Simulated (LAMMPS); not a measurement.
**Single-point calculation, with input and output: KF**

System: KF (Pm-3m, 2 atoms in the cell).
Method: classical potential ffield.eim (style eim) (LAMMPS 22 Jul 2025 update 4).

The structure was built on a prototype by a generator. It belongs to a series of runs on one base structure; here: volume -3%.

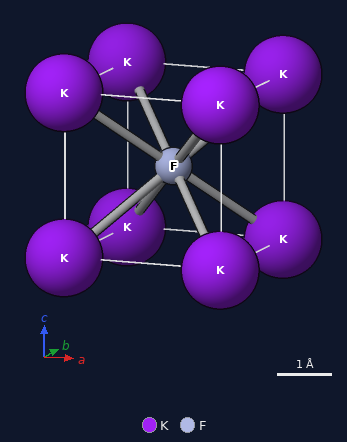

*The structure as given in the input (ball-and-stick view of the cell of the calculation, seen slightly off an axis).*

Near neighbours in the crystal (not all of them lie inside the picture): K has 8 F at 2.75 Å; F has 8 K at 2.75 Å.

### Input
```
units metal
boundary p p p
atom_style charge
read_data data.lmp
pair_style eim
pair_coeff * * K F ffield.eim K F
thermo_style custom step pe press pxx pyy pzz pyz pxz pxy vol fmax
thermo_modify format float %.8f
dump 1 all custom 1 dump.lmp id type x y z fx fy fz
dump_modify 1 sort id format float %.8f
run 0
```

### File data.lmp
```
crystal

2 atoms
2 atom types

0.0 3.17817969 xlo xhi
0.0 3.17817969 ylo yhi
0.0 3.17817969 zlo zhi
0.00000000 0.00000000 0.00000000 xy xz yz

Masses

1 39.0983
2 18.9984

Atoms

1 1 0.0 3.16246919 3.16246919 3.16246919
2 2 0.0 1.57337934 1.57337934 1.57337934
```

Launch command:
```bash
lmp -in in.lmp -log none -nocite
```

### Log
```
using 1 OpenMP thread(s) per MPI task
Reading data file ...
  triclinic box = (0 0 0) to (3.1781797 3.1781797 3.1781797) with tilt (0 0 0)
  1 by 1 by 1 MPI processor grid
  reading atoms ...
  2 atoms
  read_data CPU = 0.000 seconds
WARNING: No fixes with time integration, atoms won't move
Neighbor list info ...
  max neighbors/atom: 2000, page size: 100000
  master list distance cutoff = 9.8702
  ghost atom cutoff = 9.8702
  binsize = 4.9351, bins = 1 1 1
  1 neighbor lists, perpetual/occasional/extra = 1 0 0
  (1) pair eim, perpetual
      attributes: half, newton on
      pair build: half/bin/atomonly/newton/tri
      stencil: half/bin/3d/tri
      bin: standard
Setting up Verlet run ...
  Unit style    : metal
  Current step  : 0
  Time step     : 0.001
Per MPI rank memory allocation (min/avg/max) = 3.402 | 3.402 | 3.402 Mbytes
   Step         PotEng         Press           Pxx            Pyy            Pzz            Pyz            Pxz            Pxy           Volume          Fmax
         0  -6.80265828 60332.96206984 60332.96206984 60332.96206984 60332.96206984 -0.00000000 0.00000000 -0.00000000 32.10224050 0.00000004
Loop time of 2.249e-06 on 1 procs for 0 steps with 2 atoms

44.5% CPU use with 1 MPI tasks x 1 OpenMP threads

MPI task timing breakdown:
Section |  min time  |  avg time  |  max time  |%varavg| %total
---------------------------------------------------------------
Pair    | 0          | 0          | 0          |   0.0 |  0.00
Neigh   | 0          | 0          | 0          |   0.0 |  0.00
Comm    | 0          | 0          | 0          |   0.0 |  0.00
Output  | 0          | 0          | 0          |   0.0 |  0.00
Modify  | 0          | 0          | 0          |   0.0 |  0.00
Other   |            | 2.249e-06  |            |       |100.00

Nlocal:              2 ave           2 max           2 min
Histogram: 1 0 0 0 0 0 0 0 0 0
Nghost:            853 ave         853 max         853 min
Histogram: 1 0 0 0 0 0 0 0 0 0
Neighs:            195 ave         195 max         195 min
Histogram: 1 0 0 0 0 0 0 0 0 0

Total # of neighbors = 195
Ave neighs/atom = 97.5
Neighbor list builds = 0
Dangerous builds = 0
```

### Summary

| quantity | value |
| --- | --- |
| outcome | converged |
| space group (tolerance 0.01 Å) | Pm-3m (221) |
| potential energy | −6.8027 eV |
| pressure | 6.03 GPa |
| largest force (length of the vector) | under 0.001 eV/Å |
| hardware | 1 thread of Arm Neoverse V1, 24 GiB of memory available, shared host |
| peak memory | 0.034 GiB |

Time and hardware: the LAMMPS run behind this (2 atoms in its input) took 0.12 s of wall time on one thread of Arm Neoverse V1. The machine was shared with other jobs, which can slow a run.
